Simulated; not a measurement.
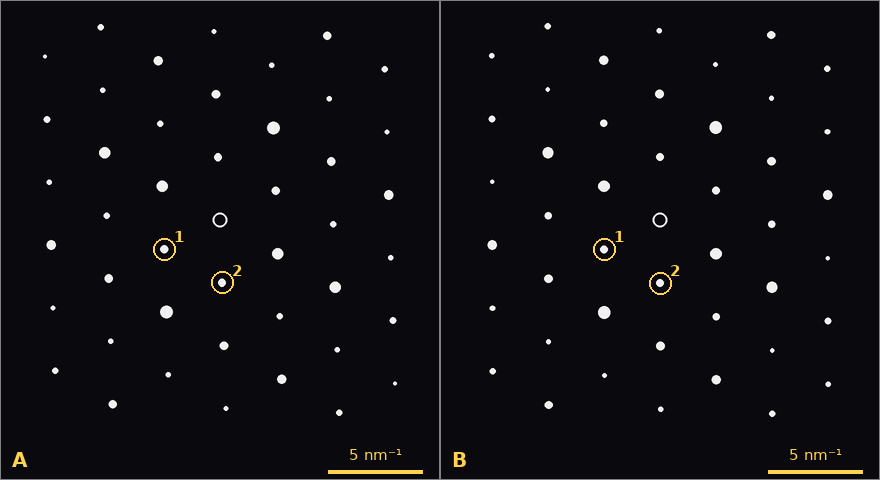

Kinematic electron diffraction patterns (200 kV, B = 0.5 Å², same scale) along [010] of the run's own cell, for the start and the end of one relaxation of EuCuO2 with DFT PBE, scalar-relativistic, plane waves, PAW. k mesh 12×12×12. The start is a known structure type, and the relaxation ends in the nearest stationary point of its symmetry, not necessarily the ground state. Spot 1 is -1 0 0 and spot 2 is 0 0 1 in both.

Start structure:

```
CELL_PARAMETERS angstrom
1.73412 1.00119 6.29550
-1.73412 1.00119 6.29550
0.00000 -2.00238 6.29550
ATOMIC_POSITIONS crystal
Cu 0.50000 0.50000 0.50000
Eu 0.00000 0.00000 0.00000
O 0.26670 0.26670 0.26670
O 0.73330 0.73330 0.73330
```

Which pattern belongs to the start structure, and which to the relaxed one?

Answer. B is the start: its cell gives d(1) = 2.966 Å, d(2) = 2.966 Å and an angle of 62.4°. A is the relaxed structure, with d(1) = 2.977 Å (+0.4 %), d(2) = 2.977 Å (+0.4 %) and 64.1°.

Name reflections whose intensity changes strongly on relaxation.

Answer. 2 0 1 goes from 9.5 to 5.1 % of the strongest spot.

Summarise the relaxation behind the change.

Answer. The volume changed by -21.3 % to 12.91 Å³ an atom; with the mean shift removed, the atoms moved by up to 0.28 Å relative to the cell; the space group stayed R-3m (No. 166); the free energy fell by 290 meV an atom. Relaxed cell: a = 5.242 Å, b = 5.242 Å, c = 5.242 Å, α = 39.14°, β = 39.14°, γ = 39.14°.

Timing: the PBE cell relaxation behind this (4 atoms in its input) took 10 min of wall time on 2 threads of Intel Xeon Platinum 8259CL (Skylake/Cascade Lake), with a peak memory of 0.9 GiB. Launch command: `dft run input.yaml --threads 2 --pin off --max-ram 2662MiB --backend cpu --events-out ev --progress --plain --runs-dir out`. The host was shared, and the program was a development build.
